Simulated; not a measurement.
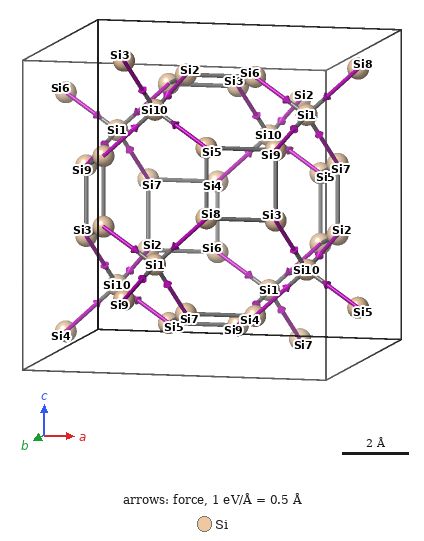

Starting geometry of solid Si (a generated structure, set up in Fm-3m) (coarse preliminary run) with the computed forces as purple arrows. The picture is a ball-and-stick view of the conventional cell (4 times the calculation's cell), seen from a free direction. Lengths and directions refer to the drawn axes.

The calculation used DFT PBE, scalar-relativistic, plane waves, PAW. Settings: plane-wave cutoff 420 eV; k-point mesh 4 × 4 × 4; occupations gaussian; smearing width 0.1 eV; no spin polarisation; cell and atoms relaxed; force threshold 0.04 eV/Å; at most 70 steps.

### Is this structure relaxed? If not, where do the atoms go?

It isn't relaxed: the largest force vector, on Si atoms, is 3.17 eV/Å. The atoms end up moving mostly along the starting forces (cosine between the two patterns 1.00). The largest moves relative to the cell, 0.055 Å, are those of 8 atoms (Si2, Si3, Si4, Si5 and others). Si2 goes along [−1 −1 −1]. The volume changes by +21.5 %, with a = b = c 9.609 → 10.254 Å (+6.7 %). Some distances before and after: Si2–Si6 2.191 → 2.402 Å, Si1–Si6 2.263 → 2.360 Å. The space group stays Fm-3m (No. 225). The energy falls by 314 meV per atom in 2 accepted moves (3 points after the start). The largest force component goes from 1.8 to 0.02 eV/Å. Pressure: 20.81 GPa at the start and −0.10 GPa at the end. At 1 point the geometry stayed and the basis and grid were re-selected for the new cell (energy shift of 1.8 meV per atom at most each time). Cost: 9.9 s on 1 thread of Intel(R) Xeon(R) 6975P-C (Granite Rapids), on a shared host, peak memory 0.49 GiB.
